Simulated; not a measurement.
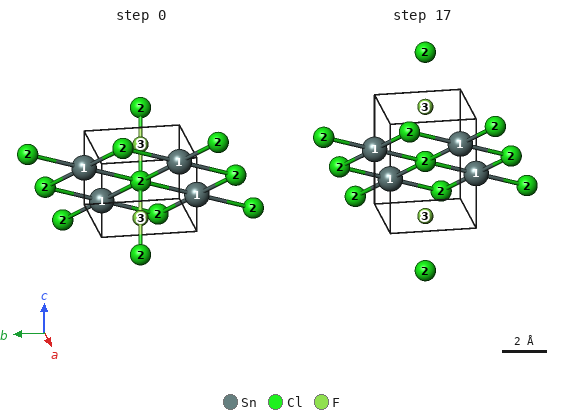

The structure of crystalline SnClF (a generated structure, set up in P4/mmm) (coarse preliminary run) before (left) and after (right) a relaxation, at one scale.

The picture is a ball-and-stick view of the cell of the calculation, seen from a free direction.

All numbers below come from DFT PBE, scalar-relativistic, plane waves, PAW. Settings: plane-wave cutoff 420 eV; k-point mesh 4 × 4 × 6; occupations gaussian; smearing width 0.1 eV; no spin polarisation; cell and atoms relaxed; force threshold 0.04 eV/Å; at most 70 steps.

Q: Describe what moved and what it gained.

A: No atom moves by more than 0.005 Å relative to the cell. The volume changes by +20.5 %, with a = b 4.403 → 3.966 Å (−9.9 %), c 3.560 → 5.286 Å (+48.5 %). Near-neighbour distances that change, for instance: Cl2–F3 1.780 → 2.643 Å, Sn1–Cl2 3.113 → 2.805 Å. Near contacts open, among them: Cl2–F3 (1.78 → 2.64 Å). The space group stays P4/mmm (No. 123). Over 13 accepted moves (17 points after the start) the energy falls by 867 meV per atom. All forces vanish by symmetry, so only the cell relaxes. The pressure goes from 13.33 to 0.17 GPa. The line search rejected the trial step at point 7 of the run, counted from 0. At 3 points the geometry stayed and the basis and grid were re-selected for the new cell (energy shift of 106 meV per atom at most each time).

Timing: the PBE cell relaxation behind this (3 atoms in its input) took 44 s on one thread of Arm Neoverse V1, with a peak memory of 0.35 GiB. The command was `dft run input.yaml --threads 1 --pin off --max-ram 2560MiB --backend cpu --events-out ev --progress --plain --runs-dir out`. The host was shared with other jobs. The program was a development build.
